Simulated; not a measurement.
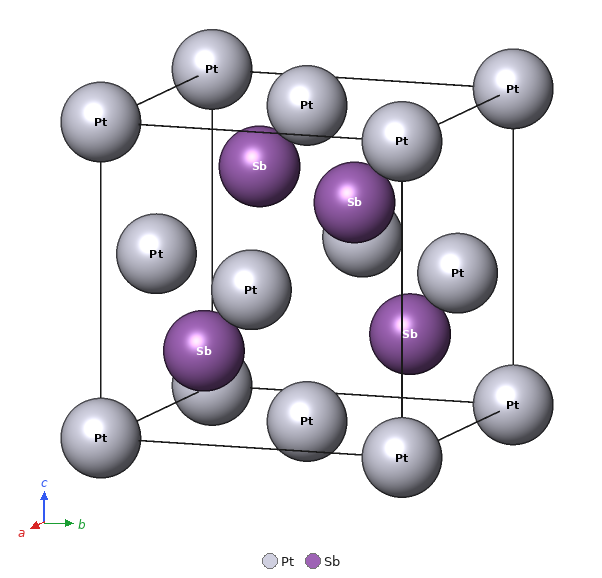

The image is a spheres-only drawing of a crystal, viewed slightly off an axis. The conventional unit cell is outlined; an atom on or near a face, edge or corner is repeated at each equivalent position.

SbPt, zinc blende (sphalerite type), space group F-43m (No. 216), a = 6.011 Å, b = 6.011 Å, c = 6.011 Å, α = 90.00°, β = 90.00°, γ = 90.00°. The structure comes from a structure type filled with these elements by a generator (whether the compound takes this form wasn't checked). Earlier steps of the study, as a rule a relaxation of our own, may have changed the cell and positions, so they can lie some per cent off the listed ones. A calculation with the program used it as input.

This one geometry was computed with an electronic-structure code (DFT, plane waves, PAW) at five levels of theory: PBE, r2SCAN, PBEsol, PBE with spin-orbit coupling and LDA.

Question: Which level gives the highest pressure at this volume, and what does that say about its equilibrium volume?

Answer: Highest: PBE (0.1 GPa) and PBE with spin-orbit coupling (-0.1 GPa), which points to the largest equilibrium volume. Lowest, with the smallest volume: LDA (-5.8 GPa). Levels within 0.5 GPa of each other can't be told apart.

Question: How does the band gap change with the level of theory?

Answer: All levels give a metal.

Question: Collect the results in a table.

Answer:
| level | cutoff (eV) | k-mesh of the run's cell | gap (eV) | pressure (GPa) |
| --- | --- | --- | --- | --- |
| PBE | 420 | 12×12×12 | metal | 0.1 |
| r2SCAN | 500 | 12×12×12 | metal | -2.6 |
| PBEsol | 420 | 12×12×12 | metal | -3.7 |
| PBE with spin-orbit coupling | 420 | 12×12×12 | metal | -0.1 |
| LDA | 420 | 12×12×12 | metal | -5.8 |

Gaps are taken on the k-mesh or band path of each run.

Wall times with 2 atoms in the input: PBEsol single point, 5.1 s; LDA single point, 5.1 s; r2SCAN single point, 14 s; PBE single point, 31 s; PBE single point with spin-orbit coupling, 33 s. They ran on 2 threads of Arm Neoverse V1. Launch command: `dft run input.yaml --threads 2 --pin off --max-ram 2662MiB --backend cpu --events-out ev --progress --plain --runs-dir out`. This isn't a like-for-like benchmark. The hosts were shared, and the program was a development build.
